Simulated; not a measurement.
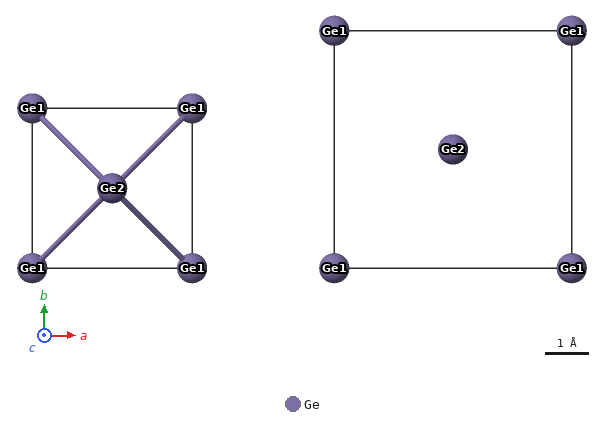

Two geometries of solid Ge (a generated structure, set up in I4/mmm) (coarse preliminary run), drawn at one scale. One is the start of a relaxation, the other its converged end. Style: ball-and-stick. Shown: the conventional cell (2 times the calculation's cell), along the c axis. Lengths and directions refer to the drawn axes.

Theory: DFT PBE, scalar-relativistic, plane waves, PAW. Settings: plane-wave cutoff 420 eV; k-point mesh 4 × 4 × 4; occupations gaussian; smearing width 0.1 eV; no spin polarisation; cell and atoms relaxed; force threshold 0.04 eV/Å; at most 70 steps.

> Which one is relaxed?

The left one is the relaxed one. After 12 accepted moves (15 points after the start) the energy has fallen by 998 meV per atom. The largest force component goes from 1.1 to 0.00082 eV/Å. Pressure: 4.26 GPa at the start and 0.01 GPa at the end. The line search rejected the trial step at point 8 of the run, counted from 0. At 2 points the geometry stayed and the basis and grid were re-selected for the new cell (energy shift of 9.3 meV per atom at most each time). The largest moves relative to the cell, 0.062 Å, are those of Ge atoms. Cell: a = b 5.544 → 3.732 Å (−32.7 %), c 6.861 → 8.442 Å (+23.0 %). Volume −44.2 %. Near-neighbour distances that change, for instance: Ge–Ge 4.098 → 2.990 Å, Ge–Ge 4.057 → 2.991 Å, Ge–Ge 2.237 → 2.814 Å, Ge–Ge 2.387 → 2.813 Å. The space group stays I4/mmm (No. 139).

Time and hardware: the PBE cell relaxation behind this (3 atoms in its input) needed 29 s of wall time on one thread of Arm Neoverse V2, with a peak memory of 0.35 GiB. Command: `dft run input.yaml --threads 1 --pin off --max-ram 2560MiB --backend cpu --events-out ev --progress --plain --runs-dir out`. The host was shared, so the time is rough. The program was a development build.
